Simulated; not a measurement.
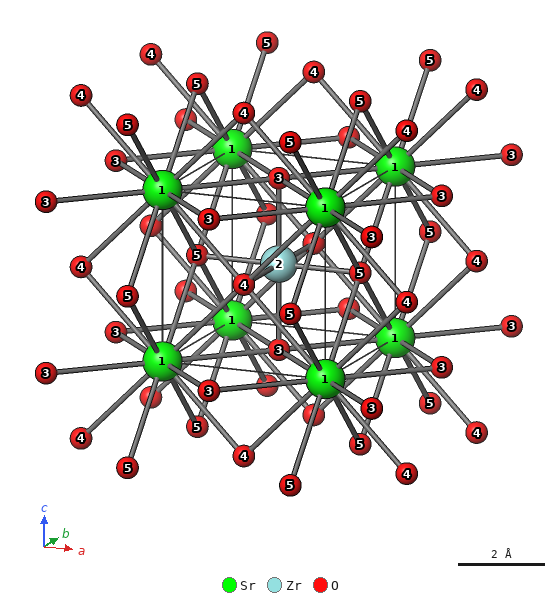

Reference structure: a crystal of SrZrO$_{3}$ (built on the cubic perovskite type) at its r2SCAN-relaxed geometry. Style: ball-and-stick. Shown: the cell of the calculation, slightly off an axis.

The calculation used DFT, PBE, plane waves, PAW. Set-up: plane-wave cutoff 420 eV; k-point mesh 6 × 6 × 6; occupations fermi dirac; smearing width 0.02 eV; no spin polarisation.

Now this is done to it. The cell is strained by −0.5 % along c and +1.0 % across it (volume +1.5 %). The atoms and the free axis were relaxed with r2SCAN under that strain, and this is a single point on that geometry.

### What is the effect?

The energy changes by less than 1 meV per atom. The pressure goes from 2.8 to 0.4 GPa. The principal stresses (compression positive) are 2.8 GPa along c and −0.8 GPa across it. All forces vanish by symmetry. The band gap goes from 3.36 to 3.28 eV. Among the bonded contacts that change: O–Sr 2.933 → 2.941 to 2.962 Å, O–Zr 2.074 → 2.064 to 2.095 Å. The space group (tolerance 0.01 Å) goes from Pm-3m (No. 221) to P4/mmm (No. 123).

Of two timed runs behind this (PBE single point; inputs of 5 atoms), the shorter needed 1.3 s of wall time and the longer 2.1 s, on 2 threads of AMD EPYC 7R13 (Zen 3). The hosts were shared with other jobs. The program was a development build.
